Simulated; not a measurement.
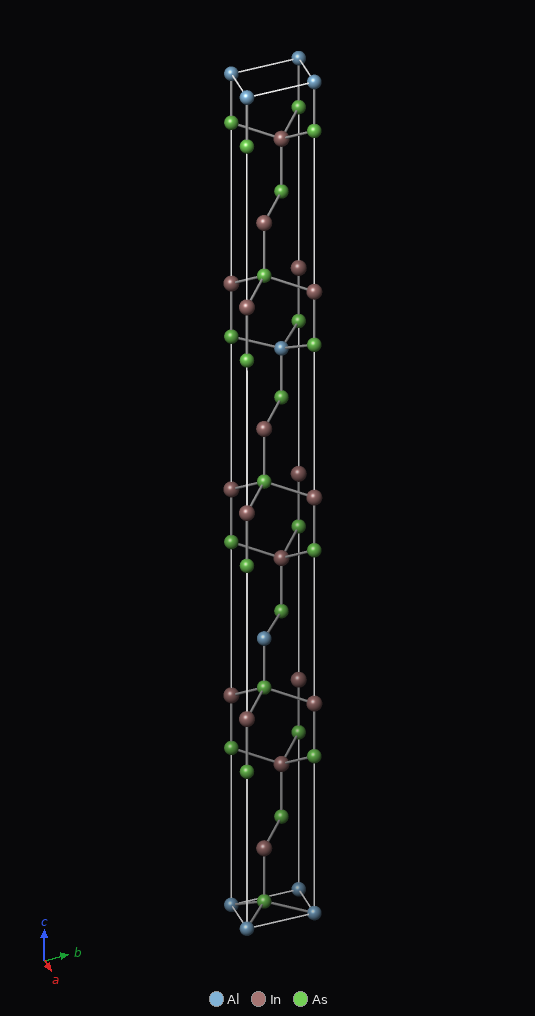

A ball-and-stick rendering, viewed slightly off an axis. Lines trace the edges of the conventional unit cell.

AlIn3As4, space group R3m (No. 160), a = 4.242 Å, b = 4.242 Å, c = 41.601 Å, α = 90.00°, β = 90.00°, γ = 120.00°. The initial geometry was a structure type filled with these elements by a generator (whether the compound takes this form wasn't checked). Earlier steps of the study, as a rule a relaxation of our own, may have changed the cell and positions, so they can lie some per cent off the listed ones. It was run through an electronic-structure code as a DFT input.

This one geometry was computed with an electronic-structure code (DFT, plane waves, PAW) at three levels of theory: PBE, HSE06 and r2SCAN. It was relaxed beforehand with r2SCAN.

Which level gives the highest pressure at this volume, and what does that say about its equilibrium volume?

Highest: PBE (2.0 GPa), which points to the largest equilibrium volume. Lowest, with the smallest volume: HSE06 (0.1 GPa) and r2SCAN (0.0 GPa). Levels within 0.5 GPa of each other can't be told apart.

How does the band gap change with the level of theory?

PBE: a gap of 0.05 eV, direct; r2SCAN: a gap of 0.52 eV, direct; HSE06: a gap of 0.81 eV, direct.

Collect the results in a table.

| level | cutoff (eV) | k-mesh of the run's cell | gap (eV) | pressure (GPa) |
| --- | --- | --- | --- | --- |
| PBE | 420 | 8×8×8 | 0.05 | 2.0 |
| HSE06 | 420 | 4×4×4 | 0.81 | 0.1 |
| r2SCAN | 500 | 8×8×8 | 0.52 | 0.0 |

Gaps are taken on the k-mesh, the band path or extra points of each run.

Wall times with 8 atoms in the input: PBE band structure, 49 s; r2SCAN single point, 72 s; HSE06 single point, 7 min. They ran on 4 threads of Arm Neoverse V1. Launch command: `dft run input.yaml --threads 4 --pin off --max-ram 6451MiB --backend cpu --events-out ev --progress --plain --runs-dir out`. This isn't a like-for-like benchmark. The hosts were shared with other jobs. The program was a development build.
